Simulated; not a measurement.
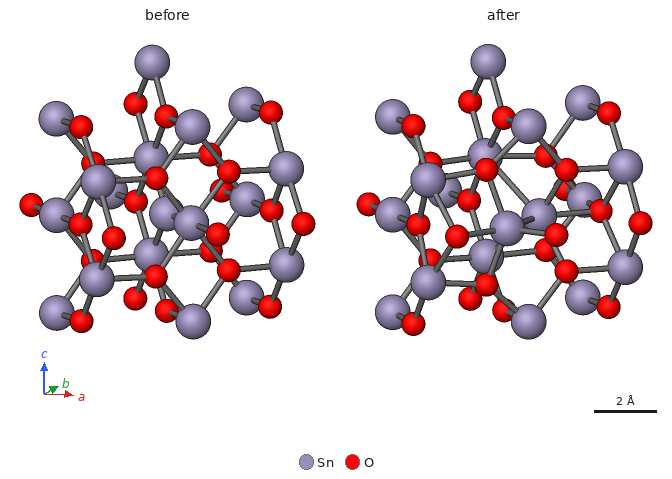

The structure of a defect cell of composition Sn25O47 before (left) and after (right) a relaxation, at one scale.

The picture is a ball-and-stick view of the atoms within 5.0 Å of the atom that moves most (axes of the cell of the calculation (origin shifted)), seen from a free direction.

Method: DFT, PBEsol, PAW, plane waves. Settings: plane-wave cutoff 420 eV; k-point mesh 1 × 1 × 1; mesh shifted by (0.25, 0.25, 0.25); no spin polarisation; atoms relaxed in a fixed cell; force threshold 0.03 eV/Å; at most 80 steps.

Question: Describe what moved and what it gained.

Answer: The energy falls by 13.894 eV per cell of the calculation in 15 geometry steps. The largest force component goes from 16 to 0.016 eV/Å. The largest move is that of a Sn atom, 1.24 Å along +a. Largest moves by element: Sn 1.24 Å, O 0.40 Å. The cell stays as it was. Some distances before and after: O–Sn 3.615 → 2.203 Å, O–Sn 3.470 → 2.199 Å, Sn–Sn 2.072 → 2.978 Å, O–Sn 2.082 → 2.959 Å. New near contacts form, among them: O–Sn (2.94 → 2.10 Å), O–Sn (2.94 → 2.12 Å), O–Sn (3.47 → 2.20 Å), O–Sn (3.62 → 2.20 Å). Near contacts open, among them: O–Sn (2.08 → 2.96 Å), O–Sn (2.11 → 2.96 Å). Bond angles that change, for instance: Sn–Sn–O 178.9° → 102.2°, O–Sn–O 103.4° → 139.0°, Sn–Sn–Sn 101.2° → 68.8°.

Timing: the PBEsol relaxation behind this (72 atoms in its input) took 20 s on one NVIDIA GB300 GPU, with 8 threads of Arm Neoverse V2. Launch command: `dft run in.yaml --threads 8 --pin off --max-ram 118750MiB --runs-dir r --events-out ev --progress --plain --backend cuda --devices 0,`. The host was shared, and the program was a development build.
